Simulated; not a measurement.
GaN (slab)

```
Ga N
1.0
     3.21220    0.00000    0.00000
    -1.60610    2.78184    0.00000
     0.00000    0.00000   23.80000
Ga N
1 1
Direct
  0.33333 0.66667 0.37815
  0.66667 0.33333 0.37815
```

These are results of DFT PBE, scalar-relativistic, plane waves, PAW, not measurements.

The density is the valence pseudo-density of a PAW calculation; it isn't the true density close to the nuclei.

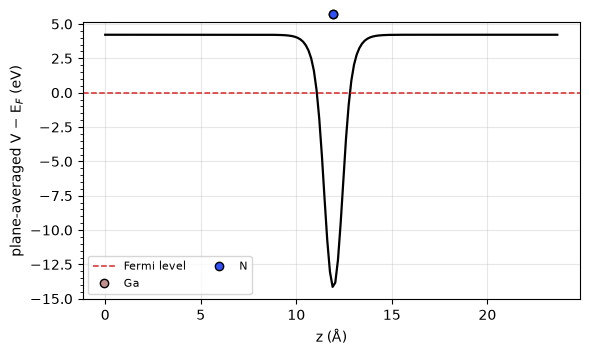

Figure 1. Plane average of the electrostatic potential (local pseudopotential plus Hartree) felt by an electron across the slab. Circles mark the heights of the atoms.

How far above the Fermi level of the calculation is the vacuum level?

Answer. 4.2 eV. The slab has a gap, so where the Fermi level lies in it, or at its edge, is a convention, and this isn't a work function in the metallic sense.

What are the slab's thickness and the vacuum gap?

Answer. The outermost nuclei are 0.0 Å apart, in 1 atomic plane; the rest of the cell's height, 23.8 Å, is vacuum.

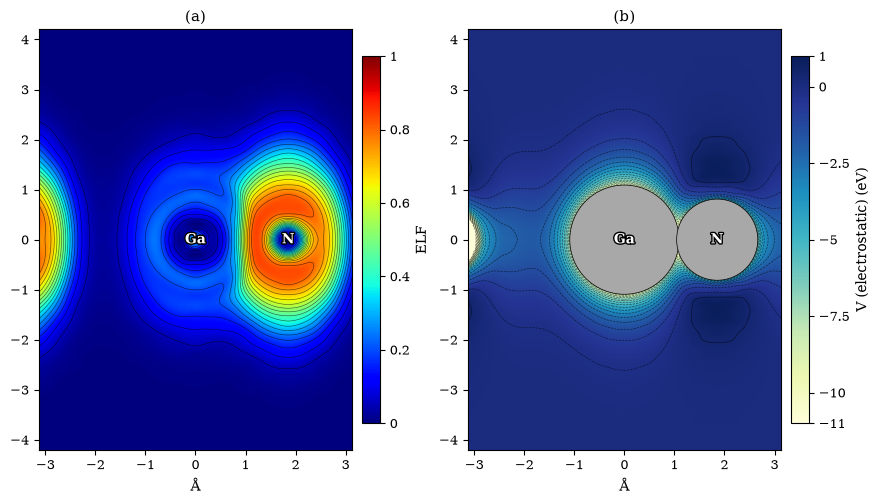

Figure 2. (a) ELF; (b) electrostatic potential (local pseudopotential plus Hartree) felt by an electron on the (110) plane of the calculation cell, a cut from vacuum to vacuum. Grey discs cover the atomic cores in the potential map.

Read the bonding off the picture.

Answer. The plane passes through Ga and N nuclei.
Ga–N (1.85 Å): the ELF peaks at about 0.85 in the valence shell of N, 0.6 Å from its nucleus, and is about 0.50 at the midpoint.
The ELF also peaks beside N, away from the bonds: lone-pair regions.

Cost: a run of the PBE cell relaxation behind this (2 atoms in its input) took 7.3 s (wall time) on 4 threads of Intel Xeon 6975P-C (Granite Rapids), with a peak memory of 0.55 GiB. Launch command: `dft run input.yaml --threads 4 --pin off --max-ram 11264MiB --backend cpu --events-out ev --progress --plain --runs-dir out`. The host was shared, so the time is rough. The program was a development build.
